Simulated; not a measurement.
# Cs on Cd(0001): change of the work function

How does one ordered layer of Cs (fcc site) change the work function of Cd(0001), and what dipole does each adsorbate carry?

Calculated with an electronic-structure code; plane-wave DFT, PBE, built-in PAW, in the first sound run; inputs show where later runs differ.

**1. Starting point**

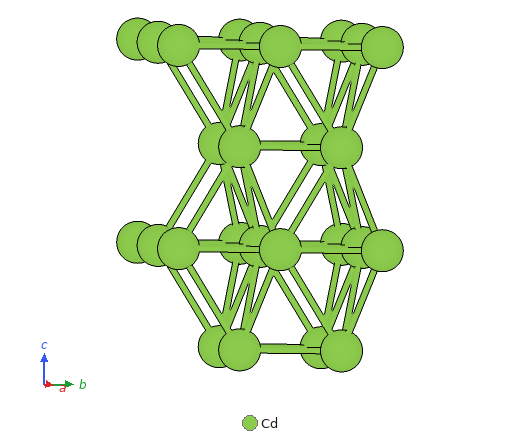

Start, viewed from the side, with the c axis up; cadmium green. 2×2×1 cells are drawn. Some periodic images of atoms are drawn too.

The cell holds 4 atoms: 4 Cd. Cell: a = 2.980 Å, b = 2.980 Å, c = 26.430 Å, α = 90.0°, β = 90.0°, γ = 60.0°. Vacuum lies along c.

**2. The clean slab**

The bare slab comes first, as the zero from which every change is counted. The two lowest layers are held at bulk places and the upper ones relax. The dipole correction removes the false field that a one-sided slab makes across the periodic vacuum, so each face gets a flat vacuum level of its own.

File input.yaml:

```yaml
crystal:
  lattice:
    - [2.98, 0.0, 0.0]
    - [1.49, 2.5807557033, 0.0]
    - [0.0, 0.0, 26.43042]
  atoms:
    - { symbol: Cd, position: [0.6666666667, 0.6666666667, 0.3405167228] }
    - { symbol: Cd, position: [0.0, 0.0, 0.4468389076] }
    - { symbol: Cd, position: [0.6666666667, 0.6666666667, 0.5531610924] }
    - { symbol: Cd, position: [0.0, 0.0, 0.6594832772] }
kpoints:
  mp_grid: { grid: [12, 12, 1] }
hamiltonian:
  xc: pbe
scf:
  occupations: { method: fermi_dirac, width: 0.1 }
  convergence: { dr2_threshold: 1.0e-08 }
efield:
  axis: 3
  dipole_correction: true
  ramp_position: 0.97
  ramp_width: 0.06
relax:
  f_tol: 0.02
  max_steps: 60
  constraints: [{ sites: [0, 1] }]
output:
  write_potential: true
  write_density: true
  volumetric_format: npy
```

Launch:

```console
$ dft run input.yaml --threads 4 --pin off --max-ram 12288MiB --backend cpu --events-out ev --progress --plain --runs-dir out
```

Numbers of over 12 decimals in the logs are rounded to 6 here.

Log:

```text
Engine: dft, aarch64-unknown-linux-gnu
Pseudopotentials: kind: paw
Pseudopotential: Cd, paw, valence charge 20, recommended cutoff 420 eV (normal), Cd.paw
Functional definition: PBE
  parameter kappa = 0.804
  parameter beta = 0.066725
  exchange = pbe_x(kappa = kappa, mu = beta*pi^2/3)
  correlation = pbe_c(beta = beta)
Crystal: 4 atoms, lattice volume = 203.267 Å³
Basis set: ecut = 420 eV, 3869 PW (Γ), exchange–correlation on 40×40×360 points (8 copies of the dense FFT grid, shifted against one another)
Bands: 48, of which v1, the nominal top of the filled ones, is band 40 counted from 1 (39 counted from 0)
Symmetry: 6 space group operations
k-points: 19 of 144 (time reversal used)
Non-local potential: Cd, projectors of the file, l = 0: 3, l = 1: 2, l = 2: 2, l = 3: 1
PAW form: soft (Blöchl's): semilocal exchange-correlation on the pseudo side does not see the compensation charge
PAW one-centre angular grid: Cd, 590 points (default); XC on 64 Gauss nodes
Initial density: superposition of atomic densities (neutral atoms: chi_scale 0, normalization atom), corrected by the library's trained network
Initial wavefunctions: pseudopotential atomic-orbital guess
Functional: x = pbe(κ = 0.804, μ = 0.219515), c = pbe(β = 0.066725)
SCF iter   1: F=—  HF=-33017.631584 eV  |F-HF|=—  |Δ(HF+E_count)|=         —  Δρ=1.38e-3  dr2=2.51e-2  ethr=1.77e-3  p=0.000 e·Å  D=1.02e-13 V/Å  ΔV_dip=-0.00 eV  dr2_dipole=2.75e-8  V_vac-E_F(+/−)=3.81/3.81 eV  ⟨swp⟩=9.7  Hψ=4053  notcnv=0  defer=7
efield: sawtooth ramp at fractional position 0.9700 (set: `efield.ramp_position`, or a place that a band, a saddle search or an elastic batch's reference lends), width 0.0600; the density the first Hamiltonian is built on has a dipole p = 0.000 e·Å; the dipole correction subtracts the counter field D = 1.02e-13 V/Å, which shifts the + side's vacuum level by -0.00 eV against the − side's; the planar-averaged density in the ramp window peaks in size at 1.8e-5 e/Å³
preconditioner: auto → LDOS  [metal: Δε(μ)=0.210 eV  Ē_g=12.060 eV  σ=0.100 eV  W_gap=0.42  n_scr=18 (ndim 8)  ℏωp=18.0 eV  f_vac=0.547  D(μ)=0.99/eV (n_scr^D=6)  β→1.0]
SCF iter   2: F=—  HF=-33017.633049 eV  |F-HF|=—  |Δ(HF+E_count)|=   1.46e-3  Δρ=1.55e-3  dr2=5.79e-3  ethr=3.14e-5  p=-0.000 e·Å  D=-5.87e-6 V/Å  ΔV_dip=0.00 eV  dr2_dipole=1.11e-8  V_vac-E_F(+/−)=3.72/3.72 eV  ⟨swp⟩=2.3  Hψ=1700  notcnv=0  defer=18
SCF iter   3: F=—  HF=-33017.631587 eV  |F-HF|=—  |Δ(HF+E_count)|=   1.46e-3  Δρ=5.09e-4  dr2=8.00e-4  ethr=7.23e-6  p=-0.000 e·Å  D=-3.26e-6 V/Å  ΔV_dip=0.00 eV  dr2_dipole=5.88e-10  V_vac-E_F(+/−)=3.72/3.72 eV  ⟨swp⟩=2.0  Hψ=1475  notcnv=0  defer=18
SCF iter   4: F=—  HF=-33017.631440 eV  |F-HF|=—  |Δ(HF+E_count)|=   1.47e-4  Δρ=7.81e-5  dr2=4.91e-5  ethr=1.00e-6  p=0.000 e·Å  D=8.09e-6 V/Å  ΔV_dip=-0.00 eV  dr2_dipole=3.91e-10  V_vac-E_F(+/−)=3.71/3.71 eV  ⟨swp⟩=2.0  Hψ=1332  notcnv=0  defer=18
SCF iter   5: F=—  HF=-33017.631445 eV  |F-HF|=—  |Δ(HF+E_count)|=   4.71e-6  Δρ=3.08e-5  dr2=2.76e-6  ethr=6.13e-8  p=-0.000 e·Å  D=-3.03e-6 V/Å  ΔV_dip=0.00 eV  dr2_dipole=9.19e-10  V_vac-E_F(+/−)=3.71/3.71 eV  ⟨swp⟩=2.0  Hψ=1307  notcnv=0  defer=18
SCF iter   6: F=—  HF=-33017.631501 eV  |F-HF|=—  |Δ(HF+E_count)|=   5.60e-5  Δρ=7.70e-6  dr2=9.15e-8  ethr=3.45e-9  p=0.000 e·Å  D=5.16e-7 V/Å  ΔV_dip=-0.00 eV  dr2_dipole=3.90e-10  V_vac-E_F(+/−)=3.71/3.71 eV  ⟨swp⟩=2.0  Hψ=1356  notcnv=0  defer=18
SCF iter   7: F=—  HF=-33017.631501 eV  |F-HF|=—  |Δ(HF+E_count)|=   2.15e-7  Δρ=3.63e-6  dr2=4.15e-8  ethr=1.25e-11  p=-0.000 e·Å  D=-1.17e-6 V/Å  ΔV_dip=0.00 eV  dr2_dipole=2.26e-11  V_vac-E_F(+/−)=3.71/3.71 eV  ⟨swp⟩=9.2  Hψ=5929  notcnv=0
SCF iter   8: F=-33017.631501 eV  HF=-33017.631501 eV  |F-HF|=2.50e-9  |Δ(HF+E_count)|=   4.56e-9  Δρ=6.26e-7  dr2=1.09e-9  ethr=1.25e-11  p=0.000 e·Å  D=1.71e-8 V/Å  ΔV_dip=-0.00 eV  dr2_dipole=8.25e-12  V_vac-E_F(+/−)=3.71/3.71 eV  ⟨swp⟩=6.1  Hψ=5506  notcnv=0
SCF 1 converged in 8 iterations: F = -33017.631501 eV  dr2 = 1.09e-9
  greatest PAW one-centre occupation: 1.000 electrons in one spin orbital (limit 2), on the Cd atom at site 1 (counted from 0), in its partial waves of l = 0
relax step   1: F+E_penalty+E_count = -33017.63150095 eV  Δ(F+E_penalty+E_count) = +0.000e0 eV  max|allowed force component| = 9.971e-2 eV/Å  Δτ_max = 0.0000 Å  (8 SCF iters, accepted)
Initial density: handed on by an earlier stage of this run
Initial wavefunctions: those handed on with the density
iter 1 solved again at ethr=1.49e-5 eV; its pass at ethr=3.10e-3 eV (dr2=1.19e-2 eV) is discarded
SCF iter   1: F=—  HF=-33017.639744 eV  |F-HF|=—  |Δ(HF+E_count)|=         —  Δρ=2.20e-3  dr2=9.88e-3  ethr=1.49e-5  p=0.000 e·Å  D=2.21e-8 V/Å  ΔV_dip=-0.00 eV  dr2_dipole=3.50e-4  V_vac-E_F(+/−)=3.76/3.76 eV  ⟨swp⟩=2.0  Hψ=3559  notcnv=0  defer=17
efield: sawtooth ramp at fractional position 0.9700 (set: `efield.ramp_position`, or a place that a band, a saddle search or an elastic batch's reference lends), width 0.0600; the density the first Hamiltonian is built on has a dipole p = 0.000 e·Å; the dipole correction subtracts the counter field D = 2.21e-8 V/Å, which shifts the + side's vacuum level by -0.00 eV against the − side's; the planar-averaged density in the ramp window peaks in size at 1.6e-7 e/Å³
preconditioner: auto → LDOS  [insulator: Δε(μ)=0.265 eV  Ē_g=12.018 eV  σ=0.100 eV  W_gap=0.52  n_scr=18 (ndim 8)  ℏωp=18.0 eV  f_vac=0.541  D(μ)=0.80/eV (n_scr^D=6)  ε∞_Penn≈3.3  β→1.0]
SCF iter   2: F=—  HF=-33017.642173 eV  |F-HF|=—  |Δ(HF+E_count)|=   2.43e-3  Δρ=1.25e-3  dr2=9.75e-3  ethr=1.24e-5  p=0.004 e·Å  D=3.68e-3 V/Å  ΔV_dip=-0.10 eV  dr2_dipole=1.16e-3  V_vac-E_F(+/−)=3.62/3.72 eV  ⟨swp⟩=2.1  Hψ=1483  notcnv=0  defer=17
SCF iter   3: F=—  HF=-33017.640471 eV  |F-HF|=—  |Δ(HF+E_count)|=   1.70e-3  Δρ=3.04e-4  dr2=2.91e-4  ethr=1.22e-5  p=0.001 e·Å  D=1.25e-3 V/Å  ΔV_dip=-0.03 eV  dr2_dipole=3.18e-6  V_vac-E_F(+/−)=3.69/3.73 eV  ⟨swp⟩=2.0  Hψ=1374  notcnv=0  defer=17
SCF iter   4: F=—  HF=-33017.640507 eV  |F-HF|=—  |Δ(HF+E_count)|=   3.55e-5  Δρ=1.41e-4  dr2=8.73e-5  ethr=3.64e-7  p=0.002 e·Å  D=1.68e-3 V/Å  ΔV_dip=-0.04 eV  dr2_dipole=4.05e-6  V_vac-E_F(+/−)=3.68/3.72 eV  ⟨swp⟩=2.0  Hψ=1433  notcnv=0  defer=17
SCF iter   5: F=—  HF=-33017.640517 eV  |F-HF|=—  |Δ(HF+E_count)|=   1.04e-5  Δρ=2.05e-5  dr2=1.26e-6  ethr=1.09e-7  p=0.002 e·Å  D=1.57e-3 V/Å  ΔV_dip=-0.04 eV  dr2_dipole=1.75e-8  V_vac-E_F(+/−)=3.68/3.72 eV  ⟨swp⟩=2.0  Hψ=1350  notcnv=0  defer=17
SCF iter   6: F=—  HF=-33017.640549 eV  |F-HF|=—  |Δ(HF+E_count)|=   3.15e-5  Δρ=8.02e-6  dr2=1.16e-7  ethr=1.57e-9  p=0.002 e·Å  D=1.60e-3 V/Å  ΔV_dip=-0.04 eV  dr2_dipole=9.69e-9  V_vac-E_F(+/−)=3.68/3.72 eV  ⟨swp⟩=2.2  Hψ=1434  notcnv=0  defer=17
SCF iter   7: F=-33017.640549 eV  HF=-33017.640549 eV  |F-HF|=9.15e-9  |Δ(HF+E_count)|=   1.14e-7  Δρ=2.00e-6  dr2=6.24e-9  ethr=1.25e-11  p=0.002 e·Å  D=1.60e-3 V/Å  ΔV_dip=-0.04 eV  dr2_dipole=1.54e-10  V_vac-E_F(+/−)=3.68/3.72 eV  ⟨swp⟩=7.0  Hψ=6022  notcnv=0
SCF 2 converged in 7 iterations: F = -33017.640549 eV  dr2 = 6.24e-9
relax step   2: F+E_penalty+E_count = -33017.64054892 eV  Δ(F+E_penalty+E_count) = -9.048e-3 eV  max|allowed force component| = 6.113e-3 eV/Å  Δτ_max = 0.1781 Å  (7 SCF iters, accepted)
NSCF: frozen V_eff on 19 k-points
the band table was solved once a step of the walk had ended and its energy, with any forces and stress, was formed, with the checks that follow a solve (4446 applications of the Hamiltonian). They found nothing against the state; the energy, forces and stress were not computed again (output.eigenvalues in the input reference)
WARN: The output density's exchange-correlation potential varies sharply where the density is thin. Do not read a vacuum level from v_tot or v_xc, or from such a field of the output density. On a cell that repeats whose density bears no net charge and no dipole along the vacuum's axis use v_es (v_loc + v_h of the components); under efield.dipole_correction with no amplitude use v_es + v_field, which holds any externa [...]
SCF converged after 7 iterations
Free energy (F): -33017.640549 eV
Harris-Foulkes:  -33017.640549 eV  (|F-HF|=9.15e-9)
Internal energy: -33017.612923 eV  (E = F + TS)
E sigma→0 (E₀):  -33017.626736 eV
Entropy (-TS):   -0.027626 eV (-6.906 meV/atom)
Fermi energy:    4.144537 eV
Dipole field:    D = 0.001584 V/Å  (p = 0.001780 e·Å, saw-weighted, corrected)
Work function:   Φ+ = 3.6822 eV   Φ− = 3.7241 eV
Levels:          The Fermi level and band energies are counted from a zero that moves with the ramp; work functions are not
--- Per-component energies (eV) ---
  E_band       = -2421.040265
  E_kinetic    = 2018.443872
  E_local      = -122192.253947  (includes V_loc(G=0)·N_el)
  E_nonlocal   = 127.807335
  E_hartree    = 60332.743816
  E_xc         = -708.090272
  E_vxc        = -888.068334  (∫ρ·V_xc dr)
  E_paw        = -16327.742713  (= ΣΔE_a)
  E_vpaw       = -2152.442974  (= ΣTr[D̂ρ^β])
  E_aug_tail   = 0.000057  (compensation charges beyond the density's cutoff)
  E_efield     = 0.000001  (sawtooth field / dipole correction)
  E_vefield    = -0.008574  (∫n·V_field dr)
  E_ewald      = 43731.478928
  E_smearing   = -0.027626  (= −TS)
  E_closure    = 0.000000  (closes the sum)
  Σ components = -33017.640549   (vs F -33017.640549, Δ=0.00e0)
--- Forces (eV/Å), atoms counted from 1 ---
  atom   1  Cd    -0.00000000     0.00000000    -0.09624144
  atom   2  Cd     0.00000000    -0.00000000     0.08841230
  atom   3  Cd    -0.00000000     0.00000000     0.00611307
  atom   4  Cd     0.00000000    -0.00000000     0.00171192
  max |Σ_I F_I| component: 4.15e-6 eV/Å
--- Band table (eV; the first three rows and the last of 19) ---
  k-point 0: bands = [... 36 lower, -4.3256, -3.5061, -2.1098, -0.3551, 1.9971, 4.3475, 6.6311, 7.6312, ... 4 higher]
  k-point 1: bands = [... 36 lower, -4.1380, -3.3226, -1.9397, -0.2189, 2.2308, 4.5289, 6.7877, 7.7903, ... 4 higher]
  k-point 2: bands = [... 36 lower, -3.6322, -2.8059, -1.4444, 0.1986, 2.8961, 5.0628, 7.2534, 8.2656, ... 4 higher]
  k-point 18: bands = [... 36 lower, 4.4533, 4.4803, 4.8892, 5.1523, 5.1844, 5.6216, 6.3324, 6.3553, ... 4 higher]
--- Relaxed structure (2 steps of the walk, 2 accepted, 0 SCFs on fresh bases) ---
  F+E_penalty+E_count = -33017.64054892 eV   max|allowed force component| = 6.113e-3 eV/Å
  atoms:
    - { symbol: Cd, position: [0.666667, 0.666667, 0.3405167228] }
    - { symbol: Cd, position: [0.0, 0.0, 0.446839] }
    - { symbol: Cd, position: [0.666667, 0.666667, 0.556665] }
    - { symbol: Cd, position: [2.2112517910430254e-18, 0, 0.666220] }
```

It took 7.6 s on 4 threads of Arm Neoverse V2, shared host; peak memory 0.53 GiB; 29 s of CPU time.

The steps of the relaxation:

| step | energy less that of the first step (eV) | largest force component (eV/Å) |
| --- | --- | --- |
| 1 | 0.0000 | 0.0997 |
| 2 | -0.0090 | 0.0061 |

Forces are held to the 6 operations that the run works with; a distortion that breaks them can't arise in this run.

The atoms that moved most (Å):

| atom | dx | dy | dz | length |
| --- | --- | --- | --- | --- |
| Cd4 | 0.000 | 0.000 | 0.178 | 0.178 |
| Cd3 | 0.000 | 0.000 | 0.093 | 0.093 |

Final coordinates:

```cif
data_structure
_symmetry_space_group_name_H-M 'P 1'
_symmetry_Int_Tables_number 1
_cell_length_a 2.9800
_cell_length_b 2.9800
_cell_length_c 26.4304
_cell_angle_alpha 90.000
_cell_angle_beta 90.000
_cell_angle_gamma 60.000
_cell_volume 203.27
loop_
_atom_site_label
_atom_site_type_symbol
_atom_site_fract_x
_atom_site_fract_y
_atom_site_fract_z
_atom_site_occupancy
Cd1 Cd 0.66667 0.66667 0.34052 1
Cd2 Cd 0.00000 0.00000 0.44684 1
Cd3 Cd 0.66667 0.66667 0.55667 1
Cd4 Cd 0.00000 0.00000 0.66622 1
```

This step gave:

```
energy at zero smearing        : -33017.6267 eV
work function, upper face      : 3.682 eV
work function, lower face      : 3.724 eV
dipole along the normal        : 0.001780 e·Å
step between the vacuum levels : -0.04188 eV
```

Running mean over 2.81 Å of the planar mean; the ramp of the sawtooth is left out. Table of electron's electrostatic potential energy less the Fermi level by z:

| z (Å) | electron's electrostatic potential energy less the Fermi level (eV) |
| --- | --- |
| 4 | 3.72 |
| 6 | 3.60 |
| 8 | -2.61 |
| 10 | -4.84 |
| 12 | -4.81 |
| 14 | -4.61 |
| 16 | -4.41 |
| 18 | -4.37 |
| 20 | 3.10 |
| 22 | 3.68 |

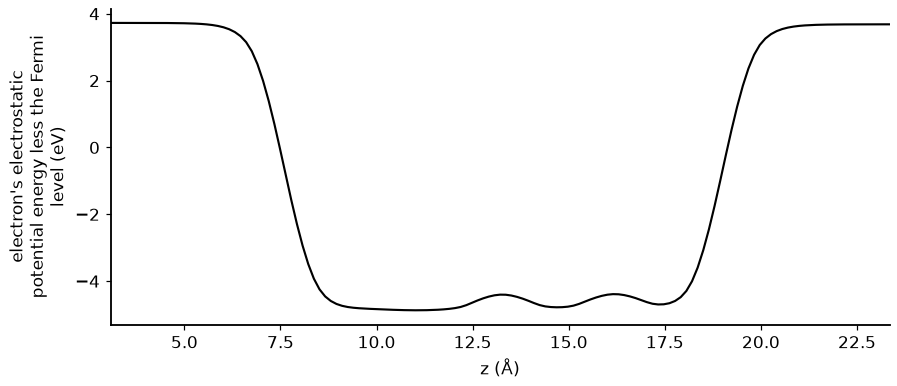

Electron's electrostatic potential energy less the Fermi level, plotted against z.

The relaxation took 2 steps and lowered the energy by 0.0090 eV; the largest force on the free atoms ends at 0.0061 eV/Å.

The work function of the upper face is 3.68 eV.

(Continued in part 2 of 4.)

[Logs are printed without paths, hosts, clocks, repeated set-up lines and the standing remarks that a program may print on its own settings, such as how far it seeks lower states.]

[Hosts, paths, dates, database ids (printed as entryN), source tags and the programs' standing remarks are cut or masked in the printed files.]

[Maps of the electrostatic potential energy from the program leave out the sawtooth potential of an applied field or a dipole correction, so their vacuum need not be flat; planar profiles and work functions include it.]
